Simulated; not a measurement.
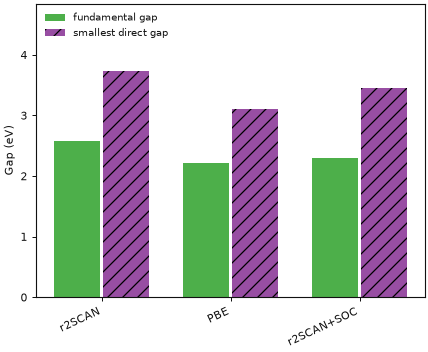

Gaps of BeTe, space group F-43m (No. 216), 2 atoms in the cell, zincblende type, hydrostatic strain +3.0%, at several levels of theory on one cell (plane waves and PAW; edges over the mesh and the special points).

> How does the gap depend on the level, and does its kind change?

In rising order: PBE 2.21 eV, r2SCAN+SOC 2.29 eV and r2SCAN 2.57 eV. It is indirect at every level.

Cost: 3 timed runs behind this took 1.1 to 19 s of wall time each, on 2 threads of AMD EPYC 7R13 (Zen 3), plus one NVIDIA H100 GPU for one of the runs. Shared hosts; development build.
